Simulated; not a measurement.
System: zincblende CdSe, space group F-43m, 2 atoms in the primitive cell, relaxed with r2SCAN; cubic a = 6.136 Å. Starting point: HSE06, built-in PAW set, no spin polarisation, no spin-orbit coupling, 6×6×6 k mesh, 420 eV cutoff, fixed occupations. Many-body step: G0W0 with empty bands 316, screening cutoff 180 eV and frequency treatment contour deformation.

In HSE06 the smallest gap over these k points is 1.48 eV, with direct gaps of 1.48 eV at Γ, 4.10 eV at L and 5.88 eV at X.

**What does G0W0 give?**

Over the k points that were corrected, the smallest gap goes from 1.48 eV in HSE06 (direct at Γ) to 1.82 eV in G0W0 (direct at Γ), a change of +0.34 eV (+23 %). Counted from the valence top, the lowest empty level moves by +0.34 eV at Γ, +0.41 eV at L and +0.31 eV at X; over the 8 points that were corrected the shifts run from +0.31 to +0.41 eV: a spread of 0.10 eV on a mean of 0.37 eV, so one scissor shift describes this level only roughly. Only two empty levels a point were corrected, so a higher one could drop under them. The quasiparticle weight (renormalisation factor) lies between 0.76 and 0.82 for the top filled and first empty levels.

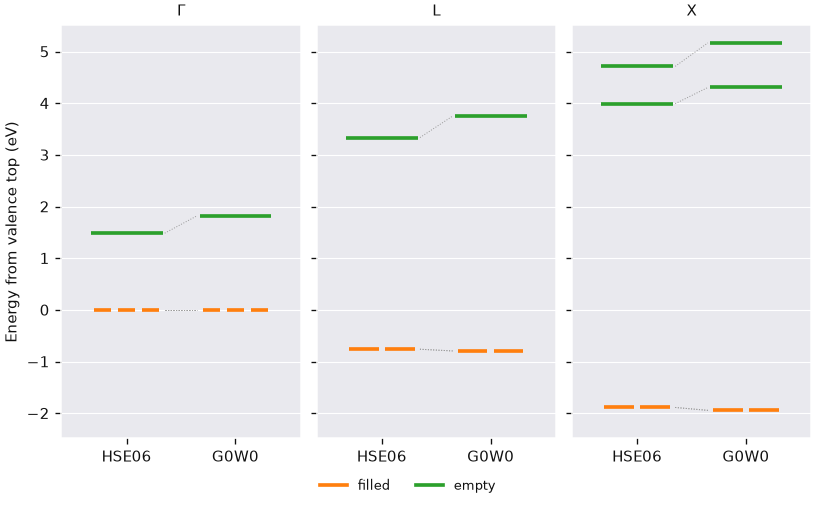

Levels at Γ, L and X in HSE06 and in G0W0, each set counted from its own valence top. Degenerate partners of corrected states are drawn at the same energy.

| k point | HSE06 direct gap (eV) | G0W0 direct gap (eV) |
| --- | --- | --- |
| Γ | 1.48 | 1.82 |
| L | 4.10 | 4.54 |
| X | 5.88 | 6.25 |

The filled d shell of Cd makes GW gaps converge slowly, so they lie under their value at the basis limit. Spin-orbit coupling is left out, which matters for Se. The PAW data sets were made with another functional. The usual form of CdSe is wurtzite, though both occur. Bands, cutoffs and mesh are finite, so these values aren't at the basis limit.

Cost: the run behind this (2 atoms in its input) needed 3.4 min on one NVIDIA H100 GPU, with 2 threads of AMD EPYC 7R13 (Zen 3). The host was shared, and the program was a development build.
